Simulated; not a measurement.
# Two runs on CaIn

System: CaIn (Pm-3m, 4 atoms in the cell).
Method of run A: DFT, PBEsol, PAW with the program's default frozen-core files, scalar-relativistic, no spin polarisation.

Text and figures count atoms from 1; the logs count them from 0 in places.

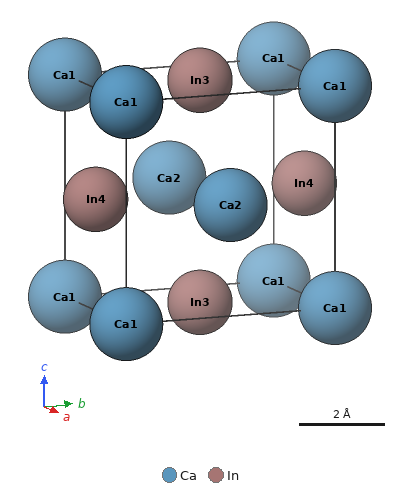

Fig. 1: The structure as given in the input (spheres-only view of the cell of the calculation, seen slightly off an axis; atoms are numbered from 1 in the order of the input).

## Input, run A
```yaml
crystal:
  lattice:
    - [0.0, 0.0, 3.793329735]
    - [3.793329735, -3.793329735, 0.0]
    - [3.793329735, 3.793329735, 0.0]
  atoms:
    - { symbol: Ca, position: [0.0, 0.0, 0.0] }
    - { symbol: Ca, position: [0.0, 0.5, 0.5] }
    - { symbol: In, position: [0.5, 0.5, 0.0] }
    - { symbol: In, position: [0.5, 0.0, 0.5] }
kpoints:
  mp_grid: { grid: [10, 7, 7] }
scf:
  occupations: { method: fermi_dirac, width: 0.08 }
hamiltonian:
  xc: pbesol
  pseudopotentials: { kind: paw }
output:
  forces: true
  stress: true
  eigenvalues: true
  write_density: true
  write_potential: true
  elf: true
  volumetric_format: npy
```

Command:
```bash
dft run input.yaml --threads 2 --pin off --max-ram 5120MiB --backend cpu --events-out ev --progress --plain --runs-dir out
```

Hardware: 2 threads of Arm Neoverse V1, 24 GiB of memory available, shared host.

## Output, shortened to warnings, some set-up lines, iterations and results (run A)
```
Basis set: ecut = 420 eV, 2101 PW (Γ), exchange–correlation on 54×72×72 points (8 copies of the dense FFT grid, shifted against one another)
Symmetry: 32 space group operations
k-points: 60 of 490
Initial density: superposition of atomic densities (neutral atoms: chi_scale 0, normalization atom), corrected by the library's trained network
[...]
SCF iter   1: F=—  HF=-14640.355621 eV  |F-HF|=—  |Δ(HF+E_count)|=         —  Δρ=3.64e-3  dr2=1.24e-2  ethr=1.77e-3  ⟨swp⟩=9.6  Hψ=8718  notcnv=0
SCF iter   2: F=—  HF=-14640.351708 eV  |F-HF|=—  |Δ(HF+E_count)|=   3.91e-3  Δρ=1.54e-3  dr2=2.65e-3  ethr=2.69e-5  ⟨swp⟩=2.8  Hψ=3544  notcnv=0
SCF iter   3: F=—  HF=-14640.350611 eV  |F-HF|=—  |Δ(HF+E_count)|=   1.10e-3  Δρ=3.41e-4  dr2=1.27e-4  ethr=5.77e-6  ⟨swp⟩=2.0  Hψ=2949  notcnv=0
SCF iter   4: F=—  HF=-14640.350582 eV  |F-HF|=—  |Δ(HF+E_count)|=   2.89e-5  Δρ=6.37e-5  dr2=4.09e-6  ethr=2.76e-7  ⟨swp⟩=2.1  Hψ=2189  notcnv=0
SCF iter   5: F=—  HF=-14640.350520 eV  |F-HF|=—  |Δ(HF+E_count)|=   6.21e-5  Δρ=1.60e-5  dr2=2.75e-7  ethr=8.90e-9  ⟨swp⟩=2.1  Hψ=2847  notcnv=0
SCF iter   6: F=-14640.350520 eV  HF=-14640.350520 eV  |F-HF|=1.50e-9  |Δ(HF+E_count)|=   6.32e-8  Δρ=2.63e-6  dr2=1.03e-8  ethr=2.17e-10  ⟨swp⟩=10.2  Hψ=11338  notcnv=0
SCF 1 converged in 6 iterations: F = -14640.350520 eV  dr2 = 1.03e-8
SCF converged after 6 iterations
Free energy (F): -14640.350520 eV
Harris-Foulkes:  -14640.350520 eV  (|F-HF|=1.50e-9)
Internal energy: -14640.316526 eV  (E = F + TS)
E sigma→0 (E₀):  -14640.333523 eV
Entropy (-TS):   -0.033994 eV (-8.499 meV/atom)
Fermi energy:    8.850230 eV
--- Per-component energies (eV) ---
  E_band       = -335.224045
  E_kinetic    = 1042.087949
  E_local      = -3670.367846  (includes V_loc(G=0)·N_el)
  E_nonlocal   = 862.948174
  E_hartree    = 1350.581314
  E_xc         = -700.188214
  E_vxc        = -542.255622  (∫ρ·V_xc dr)
  E_paw        = -9837.333585  (= ΣΔE_a)
  E_vpaw       = -728.802132  (= ΣTr[D̂ρ^β])
  E_aug_tail   = 0.000039  (compensation charges beyond the density's cutoff)
  E_ewald      = -3688.753750
  E_core_change = 0.709394  (= ΣΔE_core)
  E_smearing   = -0.033994  (= −TS)
  E_closure    = 0.000000  (closes the sum)
  Σ components = -14640.350520   (vs F -14640.350520, Δ=0.00e0)
--- Forces (eV/Å), atoms counted from 1 ---
  atom   1  Ca     0.00000000    -0.00000000     0.00000000
  atom   2  Ca     0.00000000    -0.00000000     0.00000000
  atom   3  In     0.00000000     0.00000000    -0.00000000
  atom   4  In     0.00000000    -0.00000000     0.00000000
  max |Σ_I F_I| component: 1.25e-28 eV/Å
--- Stress (GPa, compression-positive) ---
        0.100705       0.000000       0.000000
       -0.000000       0.100705       0.000000
        0.000000      -0.000000       0.022892
  P = ⅓ Tr σ = 0.0748 GPa (0.748 kbar)
```

The input of run B differs as follows (lines with − go, lines with + come):
```diff
+  dispersion: d3bj
+accuracy: medium
+basis:
+  xc_grid: 1
```

Predict how the results change.

The total energies belong to different models, so their difference says nothing on which is more stable or more accurate. The pressure goes from 0.07 to −2.12 GPa. The number of SCF iterations is the same.

## Output, shortened to warnings, some set-up lines, iterations and results (run B)
```
Basis set: ecut = 420 eV, 2101 PW (Γ)
Symmetry: 32 space group operations
k-points: 60 of 490
Initial density: superposition of atomic densities (neutral atoms: chi_scale 0, normalization atom), corrected by the library's trained network
[...]
SCF iter   1: F=—  HF=-14641.785176 eV  |F-HF|=—  |Δ(HF+E_count)|=         —  Δρ=3.64e-3  dr2=1.24e-2  ethr=1.77e-3  ⟨swp⟩=9.6  Hψ=8717  notcnv=0
SCF iter   2: F=—  HF=-14641.781260 eV  |F-HF|=—  |Δ(HF+E_count)|=   3.92e-3  Δρ=1.54e-3  dr2=2.65e-3  ethr=2.69e-5  ⟨swp⟩=2.8  Hψ=3545  notcnv=0
SCF iter   3: F=—  HF=-14641.780163 eV  |F-HF|=—  |Δ(HF+E_count)|=   1.10e-3  Δρ=3.41e-4  dr2=1.27e-4  ethr=5.77e-6  ⟨swp⟩=2.0  Hψ=2949  notcnv=0
SCF iter   4: F=—  HF=-14641.780133 eV  |F-HF|=—  |Δ(HF+E_count)|=   2.91e-5  Δρ=6.37e-5  dr2=4.09e-6  ethr=2.76e-7  ⟨swp⟩=2.1  Hψ=2189  notcnv=0
SCF iter   5: F=—  HF=-14641.780132 eV  |F-HF|=—  |Δ(HF+E_count)|=   1.43e-6  Δρ=1.61e-5  dr2=2.74e-7  ethr=8.90e-9  ⟨swp⟩=2.1  Hψ=2866  notcnv=0
SCF iter   6: F=-14641.780132 eV  HF=-14641.780132 eV  |F-HF|=1.40e-9  |Δ(HF+E_count)|=   6.35e-8  Δρ=2.64e-6  dr2=1.02e-8  ethr=2.17e-10  ⟨swp⟩=10.2  Hψ=11339  notcnv=0
SCF 1 converged in 6 iterations: F = -14641.780132 eV  dr2 = 1.02e-8
SCF converged after 6 iterations
Free energy (F): -14641.780132 eV
Harris-Foulkes:  -14641.780132 eV  (|F-HF|=1.40e-9)
Internal energy: -14641.746138 eV  (E = F + TS)
E sigma→0 (E₀):  -14641.763135 eV
Entropy (-TS):   -0.033994 eV (-8.499 meV/atom)
Fermi energy:    8.850231 eV
--- Per-component energies (eV) ---
  E_band       = -335.224007
  E_kinetic    = 1042.087928
  E_local      = -3670.367773  (includes V_loc(G=0)·N_el)
  E_nonlocal   = 862.948145
  E_hartree    = 1350.581273
  E_xc         = -700.188214
  E_vxc        = -542.255627  (∫ρ·V_xc dr)
  E_paw        = -9837.333567  (= ΣΔE_a)
  E_vpaw       = -728.802106  (= ΣTr[D̂ρ^β])
  E_aug_tail   = 0.000039  (compensation charges beyond the density's cutoff)
  E_ewald      = -3688.753750
  E_disp       = -1.429612  (pairwise vdW)
  E_core_change = 0.709394  (= ΣΔE_core)
  E_smearing   = -0.033994  (= −TS)
  E_closure    = 0.000000  (closes the sum)
  Σ components = -14641.780132   (vs F -14641.780132, Δ=0.00e0)
--- Forces (eV/Å), atoms counted from 1 ---
  atom   1  Ca     0.00000000    -0.00000000     0.00000000
  atom   2  Ca     0.00000000    -0.00000000    -0.00000000
  atom   3  In    -0.00000000     0.00000000     0.00000000
  atom   4  In     0.00000000    -0.00000000     0.00000000
  max |Σ_I F_I| component: 6.33e-29 eV/Å
--- Stress (GPa, compression-positive) ---
       -2.089336       0.000000      -0.000000
        0.000000      -2.089336       0.000000
       -0.000000       0.000000      -2.167174
  P = ⅓ Tr σ = -2.1153 GPa (-21.153 kbar)
```

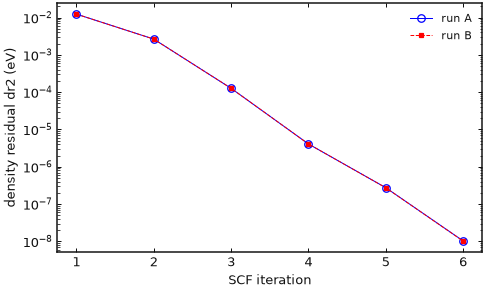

Fig. 2: Convergence of the two runs: density residual dr2 against the SCF iteration. Run A takes 6 iterations in all, and run B takes 6.

## The two runs side by side

| quantity | run A | run B |
| --- | --- | --- |
| outcome | converged | converged |
| free energy per atom (eV) | −3660.0876 | −3660.4450 |
| energy per atom, smearing taken to zero (eV) | −3660.0834 | −3660.4408 |
| pressure (GPa) | 0.07 | −2.12 |
| largest force (eV/Å) | 0.000 | 0.000 |
| SCF iterations | 6 | 6 |
| irreducible k-points | 60 | 60 |
| plane waves at Γ | 2101 | 2101 |
| wall time (shared host) | 7.2 s | 7.1 s |
